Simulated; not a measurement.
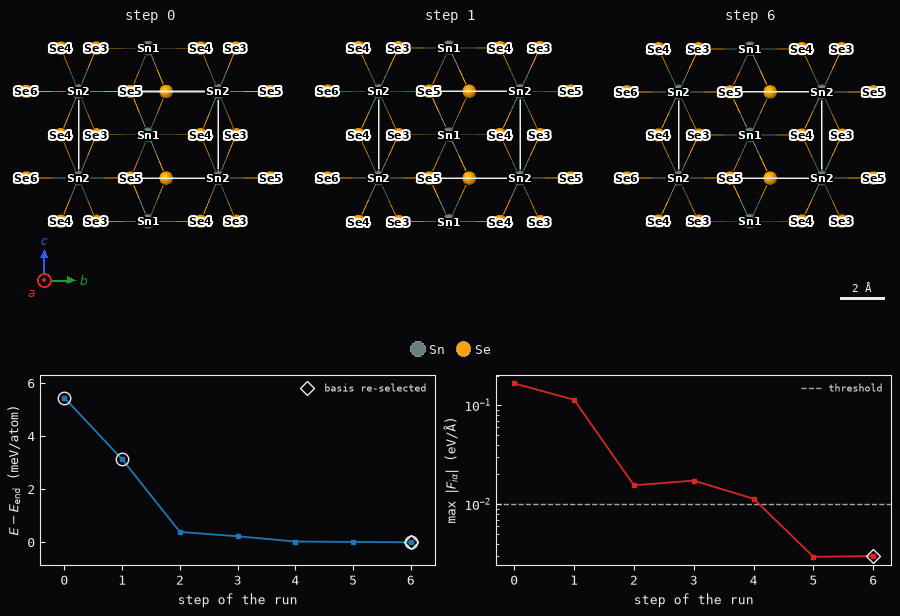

Frames of a relaxation of a crystal of SnSe₂ (built on the MgF2-58 type type), marked on the history of the run. A ball-and-stick model of the cell of the calculation, seen along the a axis.

Method: DFT, r2SCAN+rVV10, plane waves, PAW.

The input:
```yaml
crystal:
  lattice:
    - [6.2128667599, 0.0, 0.0]
    - [0.0, 6.3652890468, 0.0]
    - [0.0, 0.0, 3.9439059092]
  atoms:
    - { symbol: Sn, position: [0.5, 0.5, 0.5] }
    - { symbol: Sn, position: [0.0, 0.0, 0.0] }
    - { symbol: Se, position: [0.7365539208, 0.1266570392, 0.5] }
    - { symbol: Se, position: [0.2634460792, 0.8733429608, 0.5] }
    - { symbol: Se, position: [0.2365539208, 0.3733429608, 0.0] }
    - { symbol: Se, position: [0.7634460792, 0.6266570392, 0.0] }
kpoints:
  mp_grid: { grid: [4, 4, 6] }
hamiltonian:
  xc: r2scan
  dispersion: rvv10
scf:
  occupations: { method: fermi_dirac, width: 0.03 }
relax:
  f_tol: 0.01
  cell: {}
  max_steps: 120
```

Run as
```bash
dft run input.yaml --threads 2 --pin off --max-ram 29491MiB --backend cpu --events-out ev --progress --plain --runs-dir out
```

> Describe the path.

Over 5 accepted moves (6 points after the start) the energy falls by 5.4 meV per atom. The largest force component goes from 0.17 to 0.003 eV/Å. Pressure: −0.05 GPa at the start and 0.00 GPa at the end. The SCF was repeated once at an unchanged geometry on a basis and grid sized afresh for the cell, which shifted the energy by less than 0.05 meV per atom at most. The largest moves relative to the cell, 0.10 Å, are those of Se3, Se4, Se5 and Se6. Se6 goes along [−2 3 0]. Sn stays in place. The drawn cell changes as follows: a 6.213 → 6.156 Å (−0.9 %), b 6.365 → 6.524 Å (+2.5 %), c 3.944 → 3.923 Å (−0.5 %); the volume changes by +1.0 %. Some distances before and after: Sn1–Se5 2.687 → 2.668 Å, Sn1–Se3 2.794 → 2.799 Å. The space group stays Pnnm (No. 58). Energy changes below include the shifts from bases selected anew. From step 0 to 1: Se atoms move most (0.14 Å), volume +2.4 %, energy −2.3 meV per atom. From step 1 to 6: Se atoms move most (0.04 Å), volume −1.3 %, energy −3.1 meV per atom.

```csv
step,"E − E(0), meV/atom","largest force component, eV/Å","pressure, GPa","volume, Å³/atom",note
0,0.00,0.1666,-0.05,25.995,
1,-2.32,0.1139,-0.42,26.611,
2,-5.06,0.0155,-0.08,26.314,
3,-5.22,0.0173,-0.30,26.383,
4,-5.42,0.0113,-0.06,26.277,
5,-5.43,0.0029,0.00,26.266,
6,-5.45,0.0030,0.00,26.266,"same geometry, new basis"
```

Timing: the r2SCAN+rVV10 relaxation behind this (6 atoms in its input) needed 1.9 min on 2 threads of AMD EPYC 7R13 (Zen 3), with a peak memory of 1.2 GiB. The host was shared, so the time is rough. The program was a development build.
